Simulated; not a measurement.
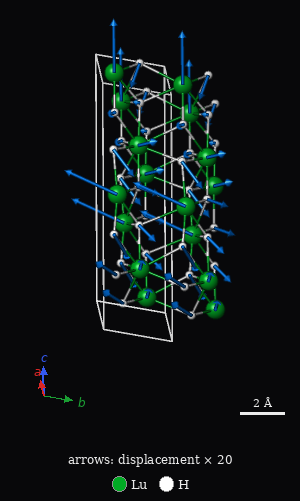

A relaxation of crystalline LuH2 (a generated structure, set up in P1) (coarse preliminary run). The starting structure is drawn; blue arrows show the displacements (the part carried along by the change of the cell is left out), 20 times their true length.

The picture is a ball-and-stick view of the cell of the calculation, reduced to other axes, repeated 2 × 2 × 1 with one cell outlined, seen from a free direction. Lengths and directions refer to the drawn axes.

Level of theory: DFT PBE, scalar-relativistic, plane waves, PAW.

Input
```yaml
crystal:
  lattice:
    - [3.4938694218, -0.0008102728, -0.0414698781]
    - [-1.7476364277, 2.9545307488, 0.0063810791]
    - [-0.1484028056, -0.0593126632, 12.3679442056]
  atoms:
    - { symbol: Lu, position: [0.3533403451, 0.685063224, 0.1337431441] }
    - { symbol: Lu, position: [0.3238333603, 0.6968489237, 0.6290902982] }
    - { symbol: Lu, position: [0.68563722, 0.3358903072, 0.3744899477] }
    - { symbol: Lu, position: [0.654759557, 0.3214452884, 0.8778176947] }
    - { symbol: H, position: [0.3207320856, 0.6590110108, 0.2979070836] }
    - { symbol: H, position: [0.3092717488, 0.6339361874, 0.7952306737] }
    - { symbol: H, position: [0.6546149187, 0.3293434519, 0.0429201804] }
    - { symbol: H, position: [0.6685607351, 0.3189368833, 0.5460961226] }
    - { symbol: H, position: [0.3388172862, 0.656117543, 0.4475143705] }
    - { symbol: H, position: [0.3484252466, 0.6952770344, 0.9531067979] }
    - { symbol: H, position: [0.6657502533, 0.3385354383, 0.2030030795] }
    - { symbol: H, position: [0.6762572433, 0.3295947078, 0.6990806072] }
basis:
  ecutwfc: 420
kpoints:
  mp_grid: { grid: [6, 6, 2] }
hamiltonian:
  xc: pbe
scf:
  occupations: { method: gaussian, width: 0.2 }
  lower_state_search: "off"
output:
  forces: true
  stress: true
  eigenvalues: true
relax:
  adjacent_minimum: "off"
  f_tol: 0.025
  max_steps: 60
  cell: { stress_tol: 0.25 }
```

Launched with:
```bash
dft run input.yaml --threads 1 --pin off --max-ram 2048MiB --backend cpu --events-out ev --progress --plain --runs-dir out
```

What did the optimiser do to the structure, and how much energy did it gain?

The largest move relative to the cell is that of Lu2, 0.13 Å in a general direction near [−1 −3 0]. Largest moves by element: Lu 0.13 Å, H 0.10 Å. Cell: a 3.431 → 3.463 Å (+0.9 %), b 3.433 → 3.463 Å (+0.9 %), c 12.369 → 12.418 Å (+0.4 %), α 90.2° → 90.0°, β 91.2° → 90.0°, γ 118.8° → 120.0°. Volume +1.0 %. Near-neighbour distances that change, for instance: Lu2–H8 2.418 → 2.222 Å, Lu2–H12 2.055 → 2.221 Å, Lu1–Lu3 3.529 → 3.692 Å, Lu4–H10 2.079 → 2.221 Å. Bond angles that change, for instance: Lu2–H12–Lu2 109.2° → 102.4°, Lu2–H12–Lu4 110.0° → 115.8°, Lu1–H7–Lu1 97.1° → 102.4°. The space group (tolerance 0.01 Å) goes from P1 (No. 1) to P6_3/mmc (No. 194). The energy falls by 0.274 eV per cell of the calculation in 3 accepted moves (4 points after the start). The largest force component goes from 0.97 to 0.00086 eV/Å. Pressure: 1.68 GPa at the start and 0.01 GPa at the end. At 1 point the geometry stayed and the basis and grid were re-selected for the new cell (energy shift of 1.7 meV per cell of the calculation at most each time).

Run time: the PBE cell relaxation behind this (12 atoms in its input) took 2.9 min on one thread of Intel Xeon at 2.8 GHz (Skylake/Cascade Lake), with a peak memory of 0.6 GiB. The host was shared, and the program was a development build.
